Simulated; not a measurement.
## Two runs on HfTe2

System: HfTe2 (P-3m1, 3 atoms in the cell).
Method of the first run: DFT, PBE with spin-orbit coupling, plane waves, PAW.

The structure was built on a prototype by a generator. The geometry comes from this level: r2scan-rvv10. Text and figures count atoms from 1; the logs count them from 0 in places.

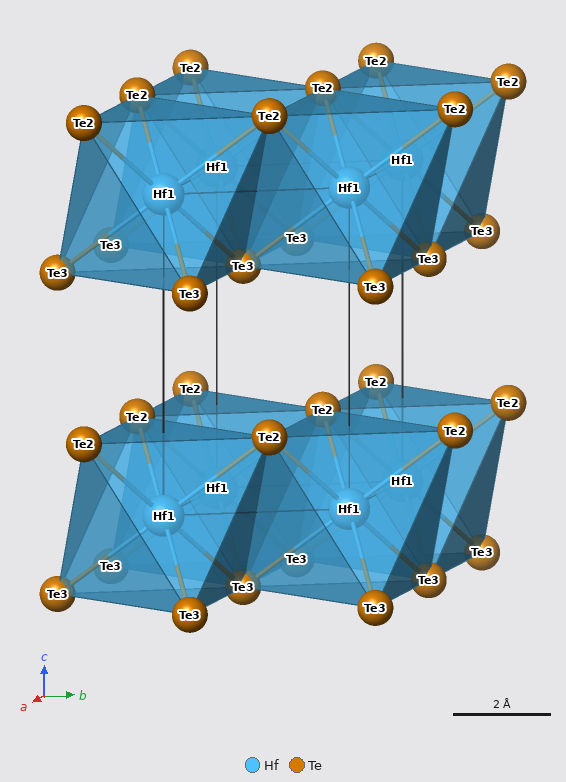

Figure 1. The input geometry (polyhedral view of the cell of the calculation, seen slightly off an axis; polyhedra are completed across the faces of the cell; atoms are numbered from 1 in the order of the input).

The input, the first run:
```yaml
crystal:
  lattice:
    - [3.9743092698, 0.0, 0.0]
    - [-1.9871546349, 3.4418527902, 0.0]
    - [0.0, 0.0, 6.7600803416]
  atoms:
    - { symbol: Hf, position: [0.0, 0.0, 0.0] }
    - { symbol: Te, position: [0.3333333333, 0.6666666667, 0.2580951631] }
    - { symbol: Te, position: [0.6666666667, 0.3333333333, 0.7419048369] }
kpoints:
  mp_grid: { grid: [12, 12, 4] }
  band_path:
    path:
      - [0.0, 0.0, 0.0]
      - [0.5, 0.0, 0.0]
      - [0.3333333333, 0.3333333333, 0.0]
      - [0.0, 0.0, 0.5]
      - [0.5, 0.0, 0.5]
      - [0.3333333333, 0.3333333333, 0.5]
    npoints: 1
hamiltonian:
  xc: pbe
scf:
  occupations: { method: fermi_dirac, width: 0.02 }
  n_extra_bands: 8
magnetization:
  noncollinear: true
  spin_orbit: true
output:
  forces: true
  stress: true
  eigenvalues: true
```

Command:
```bash
dft run input.yaml --threads 4 --pin off --max-ram 7372MiB --backend cpu --events-out ev --progress --plain --runs-dir out
```

Hardware: 4 threads of Arm Neoverse V1, 24 GiB of memory available, shared host.

Output, shortened to warnings, some set-up lines, iterations and results (the first run):
```
Basis set: ecut = 420 eV, 1823 PW (Γ), exchange–correlation on 54×54×96 points (8 copies of the dense FFT grid, shifted against one another)
Symmetry: 12 space group operations + 12 with time reversal
k-points: 69 of 576
Initial density: superposition of atomic densities (chi_scale 0.1, normalization cell, long waves kept (reshape's long-wave potential 0.10 eV rms))
[...]
SCF iter   1: F=—  HF=-29712.378908 eV  |F-HF|=—  |Δ(HF+E_count)|=         —  Δρ=9.15e-2  dr2=3.53e1  dr2_m=0.00e0 (ungated)  ethr=3.10e-3  |M|=0.00e0 ∫|m|=0.00e0 μB  …
SCF iter   2: F=—  HF=-29709.354579 eV  |F-HF|=—  |Δ(HF+E_count)|=    3.02e0  Δρ=4.47e-2  dr2=9.81e0  dr2_m=0.00e0 (ungated)  ethr=3.10e-3  |M|=0.00e0 ∫|m|=0.00e0 μB  …
SCF iter   3: F=—  HF=-29708.150343 eV  |F-HF|=—  |Δ(HF+E_count)|=    1.20e0  Δρ=1.98e-2  dr2=2.13e0  dr2_m=0.00e0 (ungated)  ethr=3.10e-3  |M|=0.00e0 ∫|m|=0.00e0 μB  …
SCF iter   4: F=—  HF=-29707.896736 eV  |F-HF|=—  |Δ(HF+E_count)|=   2.54e-1  Δρ=1.05e-2  dr2=4.42e-1  dr2_m=0.00e0 (ungated)  ethr=3.10e-3  |M|=0.00e0 ∫|m|=0.00e0 μB  …
SCF iter   5: F=—  HF=-29707.827833 eV  |F-HF|=—  |Δ(HF+E_count)|=   6.89e-2  Δρ=6.27e-3  dr2=7.45e-2  dr2_m=0.00e0 (ungated)  ethr=7.63e-4  |M|=0.00e0 ∫|m|=0.00e0 μB  …
SCF iter   6: F=—  HF=-29707.816717 eV  |F-HF|=—  |Δ(HF+E_count)|=   1.11e-2  Δρ=2.27e-3  dr2=2.29e-2  dr2_m=0.00e0 (ungated)  ethr=1.28e-4  |M|=0.00e0 ∫|m|=0.00e0 μB  …
SCF iter   7: F=—  HF=-29707.816410 eV  |F-HF|=—  |Δ(HF+E_count)|=   3.07e-4  Δρ=8.00e-4  dr2=1.38e-3  dr2_m=0.00e0 (ungated)  ethr=3.94e-5  |M|=0.00e0 ∫|m|=0.00e0 μB  …
SCF iter   8: F=—  HF=-29707.816767 eV  |F-HF|=—  |Δ(HF+E_count)|=   3.57e-4  Δρ=4.33e-4  dr2=3.18e-4  dr2_m=0.00e0 (ungated)  ethr=2.38e-6  |M|=0.00e0 ∫|m|=0.00e0 μB  …
SCF iter   9: F=—  HF=-29707.816908 eV  |F-HF|=—  |Δ(HF+E_count)|=   1.41e-4  Δρ=2.23e-4  dr2=1.48e-4  dr2_m=0.00e0 (ungated)  ethr=5.48e-7  |M|=0.00e0 ∫|m|=0.00e0 μB  …
SCF iter  10: F=—  HF=-29707.816926 eV  |F-HF|=—  |Δ(HF+E_count)|=   1.75e-5  Δρ=5.09e-5  dr2=4.13e-6  dr2_m=0.00e0 (ungated)  ethr=2.56e-7  |M|=0.00e0 ∫|m|=0.00e0 μB  …
SCF iter  11: F=—  HF=-29707.816933 eV  |F-HF|=—  |Δ(HF+E_count)|=   7.21e-6  Δρ=1.83e-5  dr2=5.08e-7  dr2_m=0.00e0 (ungated)  ethr=7.12e-9  |M|=0.00e0 ∫|m|=0.00e0 μB  …
SCF iter  12: F=-29707.816933 eV  HF=-29707.816933 eV  |F-HF|=1.70e-8  |Δ(HF+E_count)|=   2.04e-7  Δρ=4.95e-6  dr2=3.38e-8  dr2_m=0.00e0 (ungated)  ethr=1.72e-10  |M|=0.00e0 …
SCF 1 converged in 12 iterations: F = -29707.816933 eV  dr2 = 3.38e-8
NSCF: frozen V_eff on 6 k-points
SCF converged after 12 iterations
Magnetization: |M| = 0.0000 μB,  M = (+0.0000, +0.0000, +0.0000) μB
Absolute magnetization: 0.0000 μB (∫|m|)
  site 0: m = (+0.0000, +0.0000, +0.0000) μB, |m| = 0.0000 μB  (R = 1.19 Å)
  site 1: m = (+0.0000, +0.0000, +0.0000) μB, |m| = 0.0000 μB  (R = 1.19 Å)
  site 2: m = (+0.0000, +0.0000, +0.0000) μB, |m| = 0.0000 μB  (R = 1.19 Å)
Free energy (F): -29707.816933 eV
Harris-Foulkes:  -29707.816933 eV  (|F-HF|=1.70e-8)
Internal energy: -29707.815633 eV  (E = F + TS)
E sigma→0 (E₀):  -29707.816283 eV
Entropy (-TS):   -0.001300 eV (-0.433 meV/atom)
Fermi energy:    10.997632 eV
--- Per-component energies (eV) ---
  E_band       = -662.914491
  E_kinetic    = 782.741781
  E_local      = -10093.346997  (includes V_loc(G=0)·N_el)
  E_nonlocal   = -1864.846431
  E_hartree    = 5160.677556
  E_xc         = -547.848646
  E_vxc        = -473.745628  (∫ρ·V_xc dr)
  E_paw        = -16276.154339  (= ΣΔE_a)
  E_vpaw       = 664.923461  (= ΣTr[D̂ρ^β])
  E_aug_tail   = -0.000418  (compensation charges beyond the density's cutoff)
  E_ewald      = -6869.038138
  E_smearing   = -0.001300  (= −TS)
  E_closure    = 0.000000  (closes the sum)
  Σ components = -29707.816933   (vs F -29707.816933, Δ=0.00e0)
--- Forces (eV/Å), atoms counted from 1 ---
  atom   1  Hf     0.00000000     0.00000000     0.00000000
  atom   2  Te     0.00000000    -0.00000000     0.19106997
  atom   3  Te    -0.00000000     0.00000000    -0.19106997
  max |Σ_I F_I| component: 2.78e-17 eV/Å
--- Stress (GPa, compression-positive) ---
        0.787031       0.000000       0.000000
        0.000000       0.787031       0.000000
        0.000000       0.000000       1.934475
  P = ⅓ Tr σ = 1.1695 GPa (11.695 kbar)
```

The input of the second run differs as follows (lines with − go, lines with + come):
```diff
-  mp_grid: { grid: [12, 12, 4] }
+  mp_grid: { grid: [6, 6, 2] }
-  xc: pbe
+  xc: hse06
-  forces: true
-  stress: true
```

What does this change do to the results?

The total energies belong to different methods, so their difference says nothing on which is more stable or more accurate. The functional changes from PBE to HSE06. The SCF takes 24 iterations against 12. The irreducible k-points go from 69 to 14. On the same kind of shared host the second run took about 9.6 times as long.

Output, shortened to warnings, some set-up lines, iterations and results (the second run):
```
Basis set: ecut = 420 eV, 1823 PW (Γ)
Symmetry: 12 space group operations + 12 with time reversal
k-points: 14 of 72
Initial density: superposition of atomic densities (chi_scale 0.1, normalization cell, long waves kept (reshape's long-wave potential 0.10 eV rms))
[...]
SCF iter   1: F=—  HF=-29712.289387 eV  |F-HF|=—  |Δ(HF+E_count)|=         —  Δρ=9.10e-2  dr2=3.45e1  dr2_m=0.00e0 (ungated)  ethr=1.00e-1  |M|=0.00e0 ∫|m|=0.00e0 μB  …
SCF iter   2: F=—  HF=-29709.283972 eV  |F-HF|=—  |Δ(HF+E_count)|=    3.01e0  Δρ=4.88e-2  dr2=1.15e1  dr2_m=0.00e0 (ungated)  ethr=5.95e-2  |M|=0.00e0 ∫|m|=0.00e0 μB  …
SCF iter   3: F=—  HF=-29708.001985 eV  |F-HF|=—  |Δ(HF+E_count)|=    1.28e0  Δρ=1.71e-2  dr2=1.45e0  dr2_m=0.00e0 (ungated)  ethr=1.98e-2  |M|=0.00e0 ∫|m|=0.00e0 μB  …
SCF iter   4: F=—  HF=-29707.871956 eV  |F-HF|=—  |Δ(HF+E_count)|=   1.30e-1  Δρ=1.12e-2  dr2=4.77e-1  dr2_m=0.00e0 (ungated)  ethr=2.50e-3  |M|=0.00e0 ∫|m|=0.00e0 μB  …
SCF iter   5: F=—  HF=-29707.810441 eV  |F-HF|=—  |Δ(HF+E_count)|=   6.15e-2  Δρ=5.72e-3  dr2=6.81e-2  dr2_m=0.00e0 (ungated)  ethr=8.22e-4  |M|=0.00e0 ∫|m|=0.00e0 μB  …
[... 17 lines ...]
SCF iter   1: F=—  HF=-29691.020409 eV  |F-HF|=—  |Δ(HF+E_count)|=         —  Δρ=7.89e-5  dr2=6.33e-6  dr2_m=0.00e0 (ungated)  ethr=1.01e-5  |M|=0.00e0 ∫|m|=0.00e0 μB  …
SCF iter   2: F=—  HF=-29691.020410 eV  |F-HF|=—  |Δ(HF+E_count)|=   1.43e-6  Δρ=4.31e-5  dr2=1.47e-6  dr2_m=0.00e0 (ungated)  ethr=1.04e-8  |M|=0.00e0 ∫|m|=0.00e0 μB  …
SCF iter   3: F=—  HF=-29691.020410 eV  |F-HF|=—  |Δ(HF+E_count)|=   2.54e-7  Δρ=1.26e-5  dr2=5.02e-7  dr2_m=0.00e0 (ungated)  ethr=2.02e-9  |M|=0.00e0 ∫|m|=0.00e0 μB  …
SCF iter   4: F=-29691.020412 eV  HF=-29691.020412 eV  |F-HF|=8.65e-8  |Δ(HF+E_count)|=   1.85e-6  Δρ=6.76e-6  dr2=4.99e-8  dr2_m=0.00e0 (ungated)  ethr=4.02e-10  |M|=0.00e0 …
SCF 3 converged in 4 iterations: F = -29691.020412 eV  dr2 = 4.99e-8
hybrid outer 2: dexx = +2.417e-6 eV, tail = 4.67e-7 eV, Δε = 6.89e-3 eV (about 5.06e-4 eV left of the loop's levels)
NSCF: frozen V_eff on 6 k-points
hybrid SCF converged: 2 outer / 11 inner (+13 warm-up), last move |dexx| = 2.42e-6 eV, tail = 4.67e-7 eV
Magnetization: |M| = 0.0000 μB,  M = (+0.0000, +0.0000, +0.0000) μB
Absolute magnetization: 0.0000 μB (∫|m|)
  site 0: m = (+0.0000, +0.0000, +0.0000) μB, |m| = 0.0000 μB  (R = 1.19 Å)
  site 1: m = (+0.0000, +0.0000, +0.0000) μB, |m| = 0.0000 μB  (R = 1.19 Å)
  site 2: m = (+0.0000, +0.0000, +0.0000) μB, |m| = 0.0000 μB  (R = 1.19 Å)
Free energy (F): -29691.020412 eV
Frozen-core exchange: fock
Harris-Foulkes:  -29691.020412 eV  (|F-HF|=8.65e-8)
Internal energy: -29691.020328 eV  (E = F + TS)
E sigma→0 (E₀):  -29691.020370 eV
Entropy (-TS):   -0.000084 eV (-0.028 meV/atom)
Fermi energy:    11.077591 eV
--- Per-component energies (eV) ---
  E_band       = -806.643497
  E_kinetic    = 777.739788
  E_local      = -10075.470524  (includes V_loc(G=0)·N_el)
  E_nonlocal   = -1882.634771
  E_hartree    = 5150.623359
  E_xc         = -436.076062
  E_vxc        = -376.525891  (∫ρ·V_xc dr)
  E_exx        = -205.309978  (= α·E_x^exact, valence–valence)
  E_paw        = -16151.711914  (= ΣΔE_a)
  E_vpaw       = 859.630092  (= ΣTr[D̂ρ^β])
  E_aug_tail   = -0.000426  (compensation charges beyond the density's cutoff)
  E_ewald      = -6869.038138
  E_core_change = 0.858339  (= ΣΔE_core)
  E_smearing   = -0.000084  (= −TS)
  E_closure    = -0.000000  (closes the sum)
  Σ components = -29691.020412   (vs F -29691.020412, Δ=-3.64e-12)
```

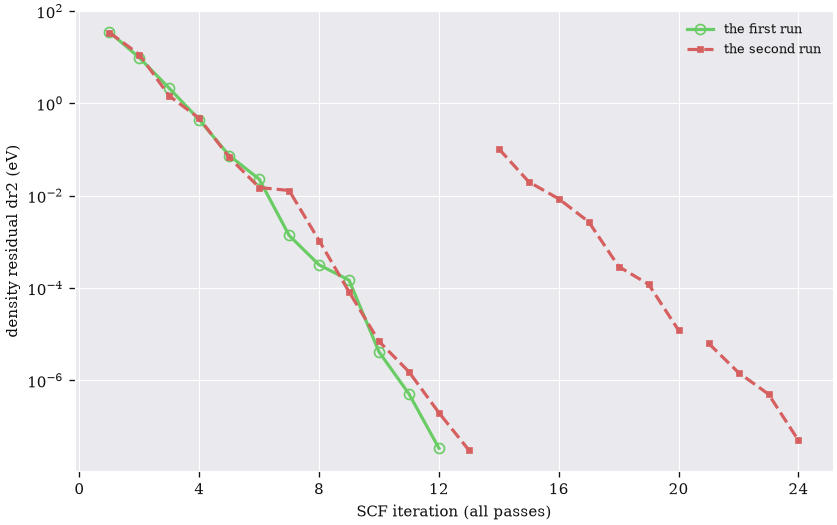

Figure 2. Convergence of the two runs: density residual dr2 against the SCF iteration. A break in a curve parts two SCF passes. The first run takes 12 iterations in all, and the second run takes 24.

The two runs side by side:

```csv
quantity,the first run,the second run
outcome,converged,converged
free energy per atom (eV),−9902.6056,−9897.0068
"energy per atom, smearing taken to zero (eV)",−9902.6054,−9897.0068
gap on the mesh (eV),0.00,0.00
net moment of the cell (μB),0.00,0.00
absolute moment of the cell (μB),0.00,0.00
pressure (GPa),1.17,–
largest force (eV/Å),0.191,–
SCF iterations,12,24
irreducible k-points,69,14
plane waves at Γ,1823,1823
wall time (shared host),32 s,5.1 min
```
